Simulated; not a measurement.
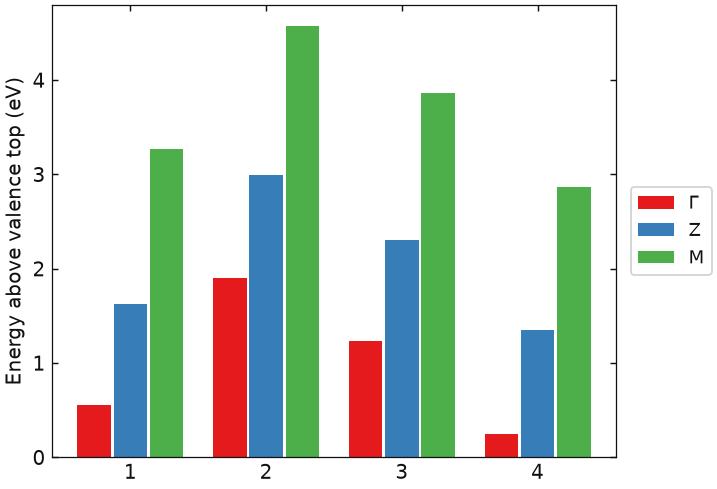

Lowest conduction level at each named k point, counted from the valence-band top at Γ, by several methods on one cell of AlIn₃N₄ (ordered alloy on zincblende lattice), space group P-4m2 (No. 115), 8 atoms in the cell, relaxed with r2SCAN; a = 3.410 Å, c = 9.725 Å (tetragonal axes). All runs are without spin-orbit coupling and carry no moments. The cell is at 4 GPa in PBE.

Question: Which column is which method? They are PBE, r2SCAN, PBE0 and HSE06.

Answer: 1 is r2SCAN; 2 is PBE0; 3 is HSE06; 4 is PBE.

| method | program | Γ (eV) | Z (eV) | M (eV) |
| --- | --- | --- | --- | --- |
| PBE | unnamed code | 0.25 | 1.35 | 2.87 |
| r2SCAN | unnamed code | 0.56 | 1.63 | 3.27 |
| HSE06 | unnamed code | 1.23 | 2.30 | 3.86 |
| PBE0 | unnamed code | 1.90 | 2.99 | 4.57 |

Question: Does PBE0 shift these levels rigidly from PBE?

Answer: The shifts are +1.65 eV at Γ, +1.64 eV at Z and +1.70 eV at M, and at points that aren't plotted +1.97 eV (X), +1.95 eV (R) and +1.75 eV (A): over the named points that both runs hold, a spread of 0.33 eV on a mean of 1.78 eV, so one shift describes them only roughly.

Settings. PBE: built-in PAW set, 8×8×4 k mesh, 420 eV cutoff, Fermi-Dirac smearing of 0.02 eV. r2SCAN: built-in PAW set, 8×8×4 k mesh, 500 eV cutoff, fixed occupations. HSE06: built-in PAW set, 4×4×2 k mesh, 420 eV cutoff, fixed occupations. PBE0: built-in PAW set, 4×4×2 k mesh, 420 eV cutoff, fixed occupations.

The cell was built by a generator and needn't be a form met in nature. r2SCAN, HSE06 and PBE0: the PAW data sets were made with another functional. LDA, GGA and most meta-GGA functionals understate gaps. HSE06 and PBE0: the k mesh is coarse, so the values aren't converged, least of all with exact exchange.

Wall times with 8 atoms in the input: PBE band structure, 4.5 s; r2SCAN single point, 6.3 s; HSE06 single point, 33 s; PBE0 single point, 35 s. They ran on 4 threads of Intel Xeon 6975P-C (Granite Rapids). Launch command: `dft run input.yaml --threads 4 --pin off --max-ram 6451MiB --backend cpu --events-out ev --progress --plain --runs-dir out`. The times give a sense of scale, and aren't a controlled comparison. The hosts were shared with other jobs. The program was a development build.
